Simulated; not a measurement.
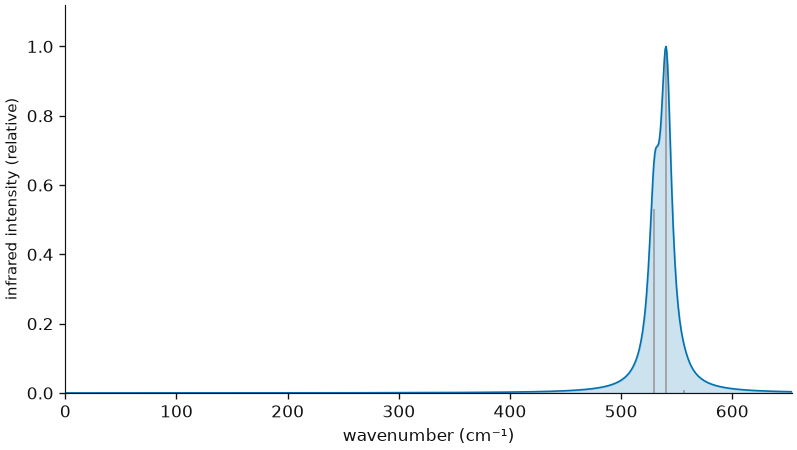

The picture above shows the infrared spectrum of the zone-centre phonons for GaN, space group P6_3mc (No. 186) (cell built by us, not taken from a database). Lines are broadened by Lorentzians of 12 cm⁻¹ full width; the spectrum is scaled to its strongest line. These are zero-field (TO) frequencies; inactive modes don't show.

Starting cell:
```yaml
crystal:
  lattice:
    - [3.18141, 0.00000, 0.00000]
    - [-1.59070, 2.75518, 0.00000]
    - [0.00000, 0.00000, 10.37916]
  atoms:
    - { symbol: Ga, position: [0.00000, 0.00000, 0.99967] }
    - { symbol: Ga, position: [0.33333, 0.66667, 0.24994] }
    - { symbol: Ga, position: [0.00000, 0.00000, 0.49967] }
    - { symbol: Ga, position: [0.66667, 0.33333, 0.74994] }
    - { symbol: N, position: [0.00000, 0.00000, 0.18762] }
    - { symbol: N, position: [0.33333, 0.66667, 0.43777] }
    - { symbol: N, position: [0.00000, 0.00000, 0.68762] }
    - { symbol: N, position: [0.66667, 0.33333, 0.93777] }
```

Method: perturbation theory at the zone centre of a relaxed insulator, optical modes (intensities summed over a level), dielectric tensors and Born charges, a negative frequency is imaginary, spin-unpolarised plane waves. Level: PBEsol.

```
            setting   value
periodic directions       3
         potentials     PAW
        wave cutoff  420 eV
             k mesh   9×9×2
```

### Which are the strongest infrared lines?

The strongest infrared line is at 540.6 cm⁻¹, followed by 530.0 (53 % of it).

Caveats: response not fully shown to be converged on the k mesh.

The PBEsol phonon run behind this needed 47 s of wall time on 8 threads of Intel Xeon Platinum 8488C (Sapphire Rapids). Command: `dft run input.yaml --threads 8 --pin off --max-ram 12902MiB --backend cpu --events-out ev --progress --plain --runs-dir out`. The host was shared with other jobs. The program was a development build.
